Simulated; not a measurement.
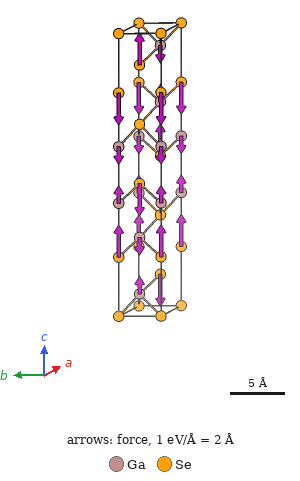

Starting geometry of a crystal of Ga$_{2}$Se$_{3}$ (built on the tetradymite_166 type) (coarse preliminary run) with the computed forces as purple arrows. The picture is a ball-and-stick view of the conventional cell (3 times the calculation's cell), seen from a free direction. Lengths and directions refer to the drawn axes.

Case: tetradymite type (R-3m, No. 166).

Theory: DFT PBE, scalar-relativistic, plane waves, PAW. Set-up: plane-wave cutoff 420 eV; k-point mesh 6 × 6 × 6; occupations gaussian; smearing width 0.1 eV; no spin polarisation; cell and atoms relaxed; force threshold 0.04 eV/Å; at most 70 steps.

> Is this structure relaxed? If not, where do the atoms go?

It isn't relaxed: the largest force vector, on Se atoms, is 1.62 eV/Å. The final displacements follow the starting forces only in part (cosine between the two patterns 0.71). After 7 accepted moves (8 points after the start) the energy has fallen by 243 meV per atom. The largest force component goes from 1.6 to 0.011 eV/Å. The pressure goes from −8.31 to −0.03 GPa. At 1 point the geometry stayed and the basis and grid were re-selected for the new cell (energy shift of 0.3 meV per atom at most each time). The largest moves relative to the cell, 0.58 Å, are those of Se atoms. Largest moves by element: Se 0.58 Å, Ga 0.16 Å. The volume changes by −6.3 %, with a = b 3.991 → 3.758 Å (−5.8 %), c 27.749 → 29.332 Å (+5.7 %). Some distances before and after: Se–Se 3.310 → 4.259 Å, Ga–Se 2.797 → 2.507 Å, Ga–Se 2.955 → 2.819 Å. Bond angles that change, for instance: Se–Ga–Se 91.0° → 97.1°, Ga–Se–Ga 91.0° → 97.1°, Se–Ga–Se 175.8° → 170.4°. The space group stays R-3m (No. 166).

The PBE cell relaxation behind this (5 atoms in its input) took 1.8 min of wall time on one thread of Arm Neoverse V1, with a peak memory of 0.46 GiB. The command was `dft run input.yaml --threads 1 --pin off --max-ram 2560MiB --backend cpu --events-out ev --progress --plain --runs-dir out`. The host was shared, and the program was a development build.
